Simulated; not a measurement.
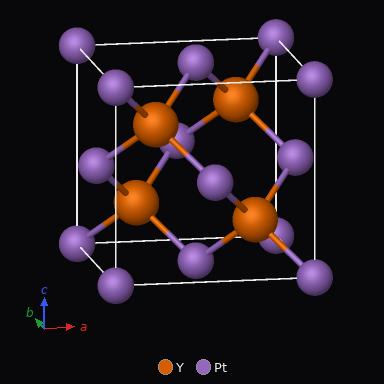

Drawn in the ball-and-stick manner and seen slightly off an axis. Lines trace the edges of the conventional unit cell. Cell: a = 6.35 Å, b = 6.35 Å, c = 6.35 Å, α = 90.00°, β = 90.00°, γ = 90.00°.

Provenance: a structure type filled with these elements by a generator (whether the compound takes this form wasn't checked). Earlier steps of the study may have refined or changed the cell and positions. It was the input of a calculation with the program.

Question: In words:

Answer: The compound is YPt. The structure has F-43m (No. 216) symmetry and a face-centred cubic lattice. It belongs to the family called zinc blende (sphalerite type). Cell content 4 Y, 4 Pt; Z = 4. The Y atoms are each bonded to four Pt in a tetrahedral arrangement at about 2.8 Å. Pt bonds to four Y in a tetrahedral arrangement at about 2.8 Å. The bonds build a three-dimensional framework.

All computed values are from DFT PBE, scalar-relativistic, plane waves, PAW. Settings: plane waves up to 420 eV, k-points about 0.11 Å⁻¹ apart, Gaussian smearing of 0.1 eV, no spin polarisation.

Question: How large a gap does the method give, if there is one?

Answer: No gap: in this calculation bands cross the Fermi level.

Question: What net charge does each kind of atom have (Bader)?

Answer: Y +1.65 e; Pt -1.65 e.

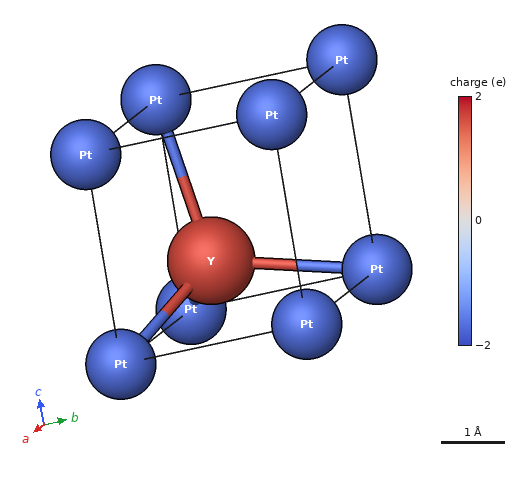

The atoms coloured by those charges. The run's cell of 2 atoms is drawn, so axes and origin can differ from the first picture.

Question: Is the structure in equilibrium?

Answer: Yes. All forces vanish to within 0.01 eV/Å. The pressure is 0.0 GPa, close to zero.

Run time: the PBE single point behind this (2 atoms in its input) took 79 s on one thread of Arm Neoverse V1, with a peak memory of 0.58 GiB. The command was `dft run input.yaml --threads 1 --pin off --max-ram 2048MiB --backend cpu --events-out ev --progress --plain --runs-dir out`. The host was shared, and the program was a development build.
